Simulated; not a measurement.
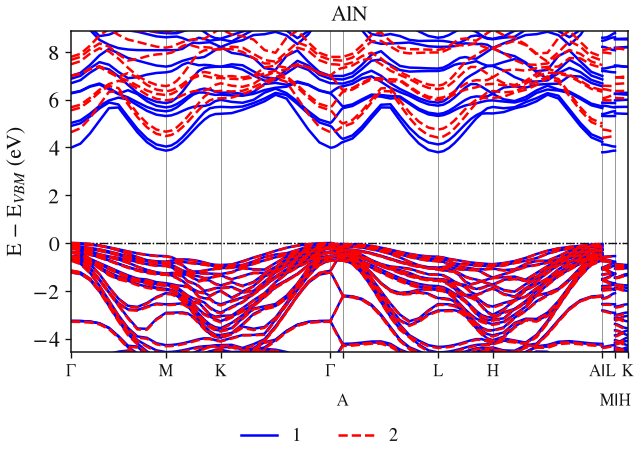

Band structures of AlN, space group P3m1 (No. 156), 16 atoms in the cell, by two methods on the same cell. Each is counted from its own valence-band top.

**Which curve is which? The methods: PBE, r2SCAN.**

1 is PBE; 2 is r2SCAN. PBE gives a gap of 3.80 eV along the path and r2SCAN gives a gap of 4.41 eV along the path.

Settings. PBE: DFT PBE, scalar-relativistic, plane waves, PAW, no spin polarisation, 12×12×2 k mesh, 420 eV cutoff, Gaussian smearing of 0.02 eV. r2SCAN: DFT r2SCAN, scalar-relativistic, plane waves, PAW, no spin polarisation, 12×12×2 k mesh, 500 eV cutoff, Gaussian smearing of 0.02 eV.

The structure is an invented one, so it need not be a known or stable phase.

Wall times with 16 atoms in the input: PBE single point, 65 s; r2SCAN single point, 1.7 min. They ran on 4 threads of Arm Neoverse V1. This isn't a like-for-like benchmark. The hosts were shared with other jobs. The program was a development build.
